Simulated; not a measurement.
```
Mg O
1.0
     4.61232    2.30616   -2.30616
     0.00000    2.30616    2.30616
     0.00000   -2.30616    2.30616
Mg O
2 2
Direct
  0.49658 0.00000 0.47661
  0.99658 0.50000 0.47661
  0.24889 0.00140 0.74835
  0.74889 0.50140 0.74835
```

Space group Cm (the run itself found P1); a generated structure, not necessarily the stable one; changed on purpose from its base cell (atoms moved at random by about 0.05 A); not relaxed (largest force 0.6 eV/Å).

These are results of Kohn-Sham DFT of a periodic cell, PBE, built-in PAW, not measurements.

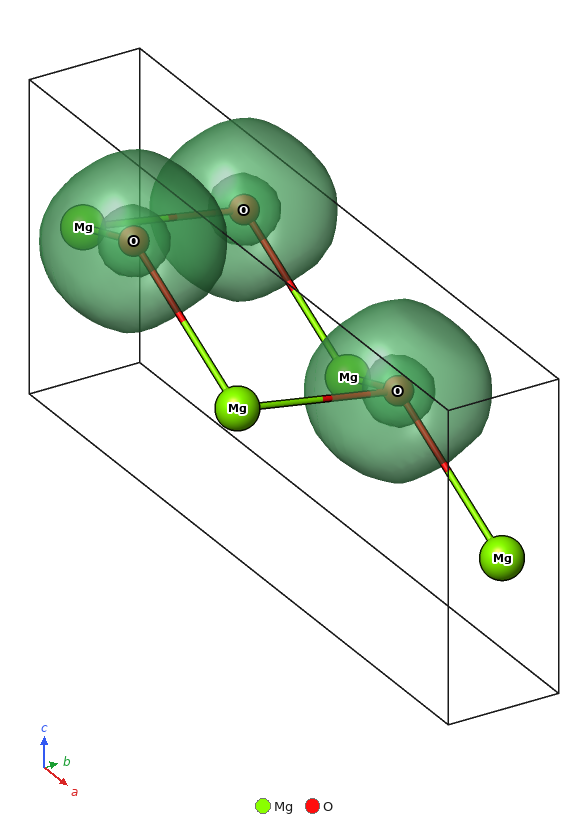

MgO. Isosurface of the ELF at 0.7 (green), seen slightly off an axis. Only the valence region is drawn (cores and ρ < 0.01 e/Å³ removed). Sticks mark near contacts.

Core electrons are frozen (PAW), and the valence fields are smoothed inside the atomic spheres.

Identify the bonds, lone pairs and shells in this picture.

Answer. The ELF exceeds this value in two regions wrapped around O (the valence shell of each), counted in one cell of 4 atoms. Regions shared between cells count once.

Values along some short contacts:
Mg–O (1.94 Å): the ELF peaks at about 0.85 in the valence shell of O, 0.7 Å from its nucleus, and is about 0.35 at the midpoint: a largely ionic contact. Mg–O (2.00 Å): the ELF peaks at about 0.85 in the valence shell of O, 0.6 Å from its nucleus, and is about 0.35 at the midpoint; a closed-shell, largely ionic contact.

Timing: a run of the PBE single point behind this (2 atoms in its input) took 10 s on one thread of Intel Xeon at 2.3 GHz, with a peak memory of 0.48 GiB. Command: `dft run input.yaml --threads 1 --pin off --max-ram 3584MiB --backend cpu --events-out ev --progress --plain --runs-dir out`. The host was shared, and the program was a development build.
